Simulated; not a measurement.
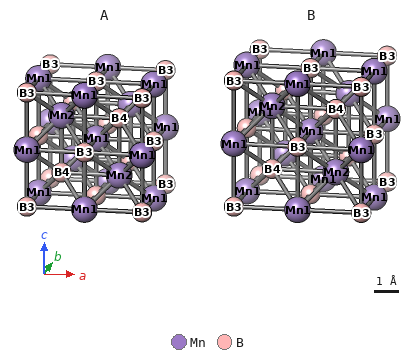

Two geometries of a crystal of MnB (built on the NaTl (B32)_227 type) (coarse preliminary run), drawn at one scale. One is the start of a relaxation, the other its converged end. A ball-and-stick model of the conventional cell (4 times the calculation's cell), seen slightly off an axis. Lengths and directions refer to the drawn axes.

Level of theory: DFT PBE, scalar-relativistic, plane waves, PAW. Settings: plane-wave cutoff 420 eV; k-point mesh 6 × 6 × 6; occupations gaussian; smearing width 0.1 eV; collinear spin; cell and atoms relaxed; force threshold 0.04 eV/Å; at most 70 steps.

### Which of the two is the end point?

Structure A is the relaxed one. Case: NaTl (B32) type (Fd-3m, No. 227). The atoms keep their places relative to the cell (all moves are under 0.005 Å). Cell: a = b = c 5.630 → 5.093 Å (−9.5 %). Volume −26.0 %. Some distances before and after: Mn1–B3 2.815 → 2.547 Å, Mn1–B4 2.438 → 2.205 Å, Mn1–Mn2 2.438 → 2.205 Å. The space group stays Fd-3m (No. 227). The energy falls by 520 meV per atom in 4 accepted moves (5 points after the start). All forces vanish by symmetry, so only the cell relaxes. The pressure goes from −41.63 to −0.10 GPa. The SCF was repeated once at an unchanged geometry on a basis and grid sized afresh for the cell, which shifted the energy by 1.4 meV per atom at most. The run may lie on a higher electronic state than the lowest, so the end point isn't shown to be the ground-state structure. The run took 23 s on 1 thread of Intel(R) Xeon(R) Platinum 8488C (Sapphire Rapids), on a shared host, peak memory 0.41 GiB.
